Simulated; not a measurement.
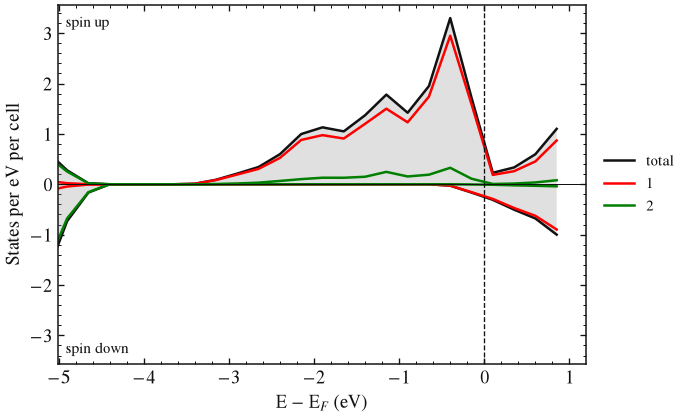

Density of states. Energies are counted from the Fermi level. The partial curves are projected on Löwdin-orthogonalised atomic shells. Spin-down states are drawn negative.

Calculation on TiO, space group Fm-3m (No. 225), 4 atoms in the cell; a = 5.59 Å, b = 5.59 Å, c = 5.59 Å, α = 33.56°, β = 33.56°, γ = 33.56°.

Method: DFT with PBE, PAW plane waves, Ueff = 2.05 eV on Ti d, spin-polarised, 6×6×6 k mesh, 420 eV cutoff.

**The numbered curves are projections. Which is which? The candidates: O 2p, Ti 3d.**

1 is Ti 3d; 2 is O 2p.

**What is the density of states at the Fermi level?**

It is a metal. The density of states at the Fermi level isn't well fixed here: it changes fast, and within 0.3 eV it runs from 0.54 to 2.8 per eV and cell.

This magnetic state lies 94 meV an atom above the lowest one found. The structure was built from a prototype or by substitution, so it need not be a known phase. The cell is at −7 GPa in this functional.

The run behind this (4 atoms in its input) took 28 s of wall time on one thread (processor not recorded). The program was a development build.
